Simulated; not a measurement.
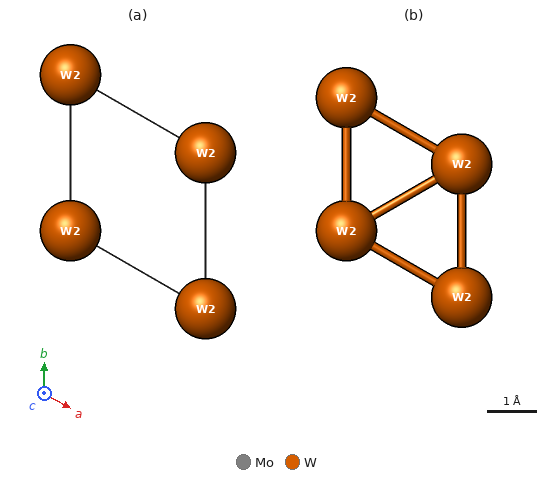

The structure of crystalline MoW (a generated structure, set up in P6/mmm) (coarse preliminary run) before (left) and after (right) a relaxation, at one scale.

A ball-and-stick model of the cell of the calculation, seen along the c axis.

The calculation used DFT PBE, scalar-relativistic, plane waves, PAW.

Input file:
```yaml
crystal:
  lattice:
    - [3.24162972, 0.0, 0.0]
    - [-1.62081486, 2.80733369, 0.0]
    - [0.0, 0.0, 4.73564592]
  atoms:
    - { symbol: Mo, position: [0.0, 0.0, 0.0] }
    - { symbol: W, position: [0.0, 0.0, 0.5] }
basis:
  ecutwfc: 420
kpoints:
  mp_grid: { grid: [6, 6, 4] }
hamiltonian:
  xc: pbe
scf:
  occupations: { method: gaussian, width: 0.1 }
  lower_state_search: "off"
output:
  forces: true
  stress: true
  eigenvalues: true
relax:
  adjacent_minimum: "off"
  f_tol: 0.04
  max_steps: 70
  cell: { stress_tol: 0.4 }
```

Run as
```bash
dft run input.yaml --threads 1 --pin off --max-ram 2560MiB --backend cpu --events-out ev --progress --plain --runs-dir out
```

### What changed between the two?

Over 6 accepted moves (8 points after the start) the energy falls by 957 meV per atom. All forces vanish by symmetry, so only the cell relaxes. Pressure: −19.73 GPa at the start and 0.00 GPa at the end. The line search rejected the trial step at point 4 of the run, counted from 0. The SCF was repeated once at an unchanged geometry on a basis and grid sized afresh for the cell, which shifted the energy by 0.4 meV per atom at most. No atom moves by more than 0.005 Å relative to the cell. The volume changes by −20.1 %, with a = b 3.242 → 2.765 Å (−14.7 %), c 4.736 → 5.203 Å (+9.9 %). Among the contacts that change: Mo1–Mo1 3.242 → 2.765 Å, W2–W2 3.242 → 2.765 Å, Mo1–W2 2.368 → 2.602 Å. The space group stays P6/mmm (No. 191).

Cost: a run of the PBE cell relaxation behind this (2 atoms in its input) needed 8.5 s of wall time on one thread of Arm Neoverse V2, with a peak memory of 0.31 GiB. The host was shared, and the program was a development build.
